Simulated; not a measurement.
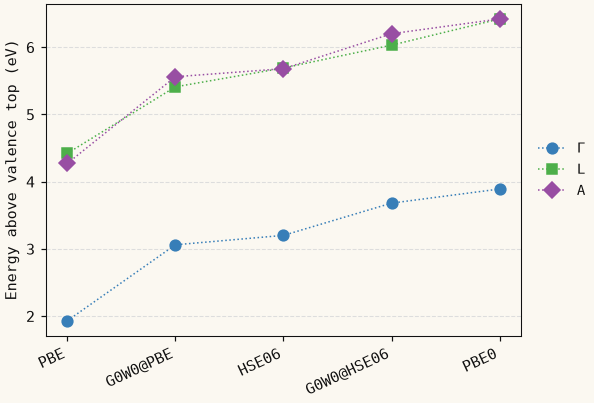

Lowest conduction level at each named k point, counted from the valence-band top at Γ, by several methods on one cell of wurtzite GaN, space group P6_3mc (No. 186), 4 atoms in the cell, relaxed with r2SCAN; a = 3.183 Å, c = 5.184 Å (hexagonal axes). All runs are without spin-orbit coupling and carry no moments. The cell is at 6 GPa in PBE.

**Does G0W0@PBE shift these levels rigidly from PBE?**

The shifts are +1.13 eV at Γ, +0.99 eV at L and +1.29 eV at A, and at points that aren't plotted +0.97 eV (M), +0.76 eV (K) and +1.22 eV (H): over the named points that both runs hold, a spread of 0.53 eV on a mean of 1.06 eV, so one shift doesn't describe them.

**How do the methods rank at Γ?**

From low to high: PBE 1.93, G0W0@PBE 3.06, HSE06 3.20, G0W0@HSE06 3.68, PBE0 3.89 eV.

**Do the methods agree on which of these conduction levels is lowest?**

Yes: all put it at Γ.

| method | program | Γ (eV) | L (eV) | A (eV) |
| --- | --- | --- | --- | --- |
| PBE | unnamed code | 1.93 | 4.42 | 4.27 |
| G0W0@PBE | unnamed code | 3.06 | 5.41 | 5.56 |
| HSE06 | unnamed code | 3.20 | 5.69 | 5.68 |
| G0W0@HSE06 | unnamed code | 3.68 | 6.03 | 6.20 |
| PBE0 | unnamed code | 3.89 | 6.42 | 6.42 |

Settings. PBE: built-in PAW set, 12×12×6 k mesh, 420 eV cutoff, Fermi-Dirac smearing of 0.02 eV. G0W0@PBE: PBE, built-in PAW set, 6×6×4 k mesh, 420 eV cutoff, fixed occupations, G0W0 with empty bands 135, screening cutoff 120 eV and frequency treatment contour deformation. HSE06: built-in PAW set, 6×6×4 k mesh, 420 eV cutoff, fixed occupations. G0W0@HSE06: HSE06, built-in PAW set, 6×6×4 k mesh, 420 eV cutoff, fixed occupations, G0W0 with empty bands 171, screening cutoff 140 eV and frequency treatment contour deformation. PBE0: built-in PAW set, 6×6×4 k mesh, 420 eV cutoff, fixed occupations.

These are five of the 12 methods that were run on this cell. HSE06, G0W0@HSE06 and PBE0: the PAW data sets were made with another functional. G0W0@PBE and G0W0@HSE06: the filled d shell of Ga makes GW gaps converge slowly, so they lie under their value at the basis limit. G0W0@PBE and G0W0@HSE06: the k mesh is thin for GW. HSE06 and PBE0: the k mesh is thin for exact exchange. LDA, GGA and most meta-GGA functionals understate gaps. The GW runs differ in bands or cutoffs. The GW values are at finite bands, cutoffs and mesh, short of the basis limit.

Cost: 5 timed runs behind this (inputs of 4 atoms) took 2.3 s to 3.7 min of wall time each (median 1.9 min), on 2 threads of Arm Neoverse V2 or Intel Xeon 6975P-C (Granite Rapids), where recorded. Of these: PBE single point, 2.3 s; HSE06 single point, 36 s; PBE0 single point, 1.9 min. Launch command of the longest: `dft run input.yaml --threads 2 --pin off --max-ram 3686MiB --backend cpu --events-out ev --progress --plain --runs-dir out`. The times give a sense of scale, and aren't a controlled comparison. Some hosts were shared, so the times are rough. The program was a development build.
